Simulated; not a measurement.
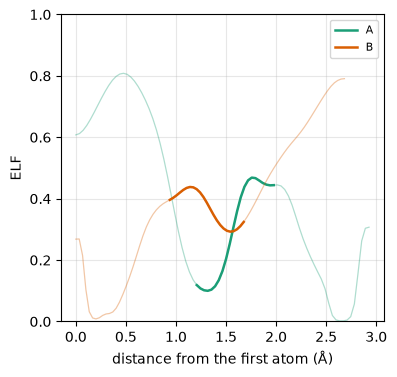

Figure 1: YbGeAu. Electron localisation function along straight lines between neighbouring atoms. Thin, pale parts lie inside the atomic spheres.

Space group P-62m; built by placing these elements on a known structure type; computed pressure about 7 GPa in this cell; Hubbard U of 5.61 eV on Yb f only; the program warned that a starting moment wasn't kept; spin-polarised, but the moments vanished.

Level of theory: DFT, PAW plane waves, PBE+U.

In a PAW calculation such maps are meaningful between the atoms, not at the nuclei.

Which curve belongs to which contact (Ge–Au and Yb–Ge)? The first atom named is at distance zero.

Curve A: Yb–Ge (2.93 Å): the ELF is about 0.15 at the midpoint; no localised pair shows between them. Curve B: Ge–Au (2.68 Å): the ELF is about 0.35 at the midpoint: no localised pair shows between them.

Cost: the run behind this (9 atoms in its input) took 2.8 min on 2 threads (processor not recorded). The program was a development build.
